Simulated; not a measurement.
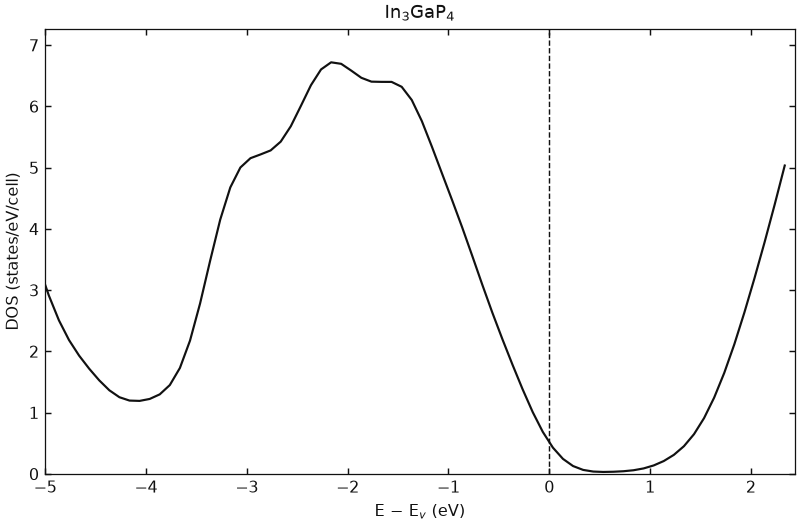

Density of states. Energies are counted from the top of the valence band. The DOS curve is built from the levels of the k mesh with Gaussians 0.55 eV wide, which also blur the band edges; ripples of that width can come from the mesh.

System: In3GaP4 (ordered alloy on zincblende lattice), space group Cm (No. 8), 8 atoms in the primitive cell, relaxed with r2SCAN.

```cif
data_structure
_symmetry_space_group_name_H-M 'Cm'
_symmetry_Int_Tables_number 8
_cell_length_a 13.5875
_cell_length_b 4.0916
_cell_length_c 7.1029
_cell_angle_alpha 90.000
_cell_angle_beta 99.915
_cell_angle_gamma 90.000
_cell_volume 388.99
loop_
_atom_site_label
_atom_site_type_symbol
_atom_site_symmetry_multiplicity
_atom_site_Wyckoff_symbol
_atom_site_fract_x
_atom_site_fract_y
_atom_site_fract_z
_atom_site_occupancy
Ga1 Ga 2 a 0.49985 0.50000 0.00095 1
In1 In 2 a 0.00014 0.50000 0.50021 1
In2 In 2 a 0.24774 0.50000 0.24387 1
In3 In 2 a 0.25282 0.00000 0.75628 1
P1 P 2 a 0.44389 0.00000 0.83016 1
P2 P 2 a 0.43861 0.50000 0.29664 1
P3 P 2 a 0.17664 0.00000 0.05837 1
P4 P 2 a 0.19031 0.50000 0.56353 1
```

PBE, built-in PAW set, no spin polarisation, no spin-orbit coupling, 6×6×4 k mesh, 420 eV cutoff.

Question: Is there a gap at the Fermi level, and how wide?

Answer: There is a gap; over the k points computed it is 0.67 eV (direct to within 0.02 eV).

Spin-orbit coupling is left out, which matters for In. LDA, GGA and most meta-GGA functionals understate gaps. The cell was built by a generator and needn't be a form met in nature.

Run time: the PBE band structure behind this (8 atoms in its input) took 12 s of wall time on 4 threads of Intel Xeon Platinum 8488C (Sapphire Rapids), with a peak memory of 0.87 GiB. The command was `dft run input.yaml --threads 4 --pin off --max-ram 6451MiB --backend cpu --events-out ev --progress --plain --runs-dir out`. The host was shared, and the program was a development build.
